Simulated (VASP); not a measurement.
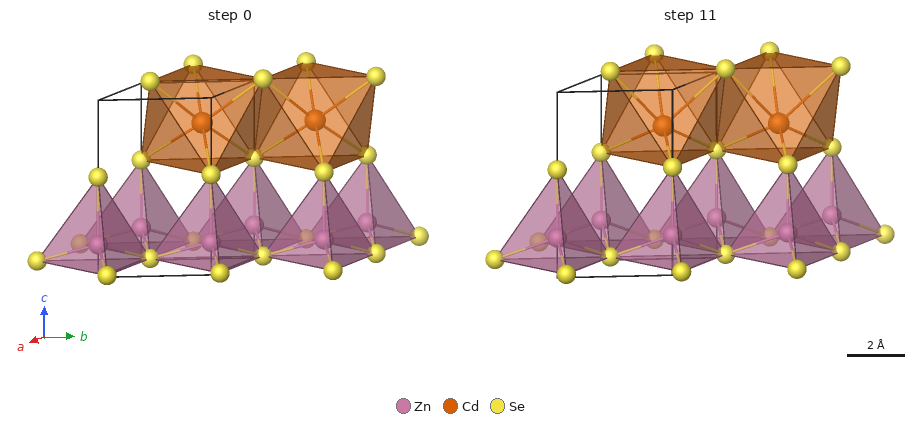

The structure of crystalline ZnCdSe₂ (a generated structure, set up in P3m1) before (left) and after (right) a relaxation, at one scale.

A polyhedral model of the cell of the calculation, repeated 1 × 2 × 1 with one cell outlined, seen slightly off an axis.

The run lets cell and atoms move.

Computed with Kohn-Sham DFT of a periodic cell, PBE, VASP PAW PBE potentials, recommended (VASP).

Input file:
```
SYSTEM = ZnCdSe2
PREC = Normal
ENCUT = 520
EDIFF = 1E-4
ISMEAR = 0
SIGMA = 0.15
LREAL = .False.
LASPH = .True.
NELM = 60
ALGO = Fast
ISIF = 3
LWAVE = .False.
LCHARG = .False.
GGA = PE
IBRION = 2
NSW = 24
EDIFFG = -0.08
```

Launched with:
```bash
cat potpaw_PBE.64/Zn/POTCAR potpaw_PBE.64/Cd/POTCAR potpaw_PBE.64/Se/POTCAR > POTCAR
mpirun -np 1 vasp_std > vasp.out
```

Q: Describe what moved and what it gained.

A: The atom that moves furthest relative to the cell is the Cd atom (0.35 Å along −c). Largest moves by element: Cd 0.35 Å, Zn 0.21 Å, Se 0.11 Å. Cell: a = b 4.065 → 4.150 Å (+2.1 %), c 6.397 → 6.701 Å (+4.7 %). Volume +9.1 %. Near-neighbour distances that change, for instance: Cd–Se 2.916 → 3.260 Å, Cd–Se 2.782 → 2.638 Å, Se–Zn 2.458 → 2.569 Å, Se–Zn 2.442 → 2.458 Å. Bond angles that change, for instance: Se–Cd–Se 176.1° → 162.0°, Se–Cd–Se 93.9° → 103.7°, Cd–Se–Cd 93.9° → 103.7°. The space group stays P3m1 (No. 156). The energy falls by 0.498 eV per cell of the calculation in 11 geometry steps. Largest force component: 1.7 eV/Å at the start, 0.068 eV/Å at the end. The pressure goes from 3.68 to 0.39 GPa.

Cost: the PBE cell relaxation behind this (4 atoms in its input) took 39 s on one MPI rank of Intel Xeon 6975P-C (Granite Rapids). The host was shared with other jobs.
